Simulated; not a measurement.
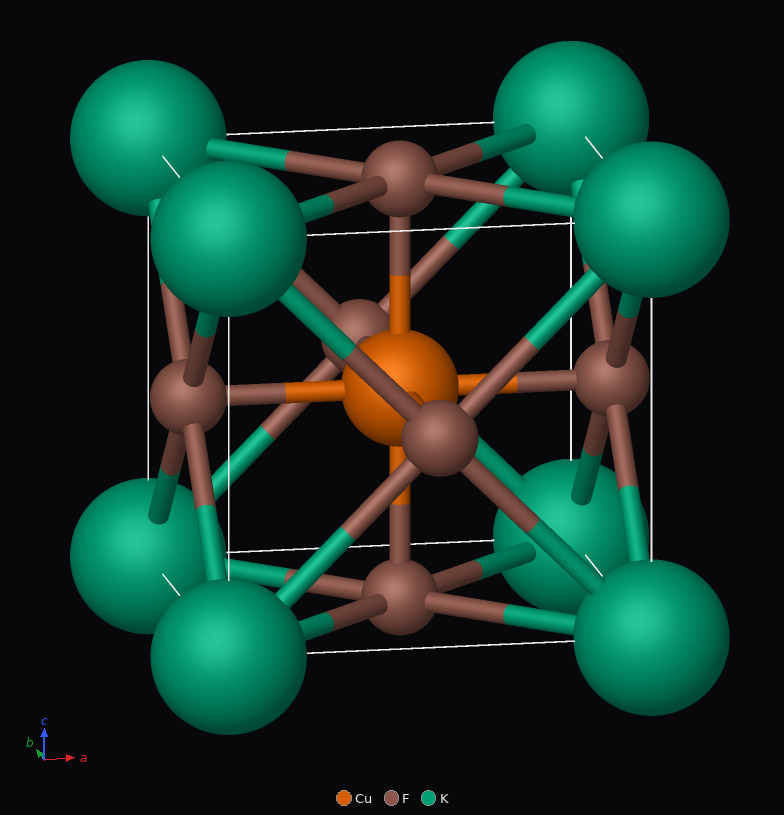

An orthographic ball-and-stick view of the structure, slightly off an axis. Thin lines show the conventional unit cell, with boundary atoms drawn in all their periodic places. Cell: a = 4.12 Å, b = 4.12 Å, c = 4.12 Å, α = 90.00°, β = 90.00°, γ = 90.00°.

About the cell: it is a generated cell, made by putting these elements into a known structure type (the compound may or may not exist in this form), and it is unrelaxed. The program was used for an electronic-structure calculation on it.

> Notes on the structure:

Formula: KCuF3. It is primitive cubic, space group Pm-3m (No. 221). It belongs to the family called cubic perovskite. Content of the cell: 1 K, 1 Cu, 3 F (Z = 1). Cu sits among six F in an octahedral arrangement at about 2.1 Å. The coordination shell of F holds four K and two Cu in a distorted octahedral arrangement (about 2.9 Å to K, 2.1 Å to Cu). The coordination shell of K holds twelve F in a cuboctahedral arrangement at about 2.9 Å. The bonds build a three-dimensional framework.

All computed values are from the program, DFT, PAW plane waves, r2SCAN. Settings: cutoff 500 eV, k-points about 0.27 Å⁻¹ apart, Fermi-Dirac smearing of 0.042 eV, collinear spins.

> Which atoms carry magnetic moments in this run, and how do they order?

The state reached is ferromagnetic. Sizes: Cu 0.8 μB; net moment 2.0 μB in the run's cell of 10 atoms.

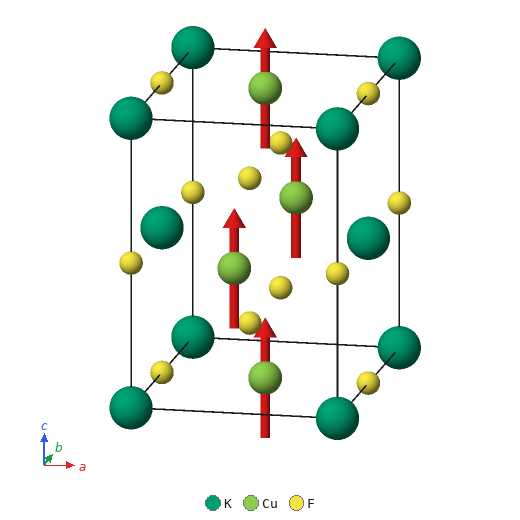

Site moments above 0.25 μB as arrows, small induced ones on non-metal atoms left out (red along the largest or up, blue against, purple across). The run's cell of 10 atoms is drawn in a reduced setting, so axes and origin can differ from the first picture.

> What is the band gap, if any?

No gap: in this calculation bands cross the Fermi level.

> What net charge does each kind of atom have (Bader)?

K +0.90 e; Cu +1.39 e; F -0.76 e.

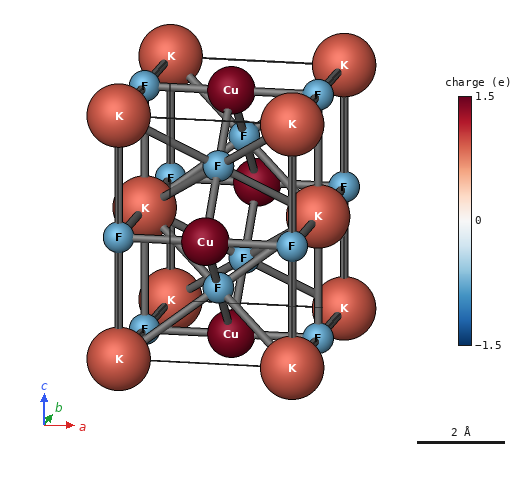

The atoms coloured by those charges. The run's cell of 10 atoms is drawn in a reduced setting, so axes and origin can differ from the first picture.

> Is the structure in equilibrium?

No. All forces vanish to within 0.01 eV/Å. The pressure is -5.8 GPa, so the cell would contract.

Timing: the run behind this (10 atoms in its input) took 2 min of wall time on 2 threads of Arm Neoverse V1. The command was `dft run input.yaml --threads 2 --pin off --max-ram 5120MiB --backend cpu --events-out ev --progress --plain --runs-dir out`. The host was shared, so the time is rough. The program was a development build.
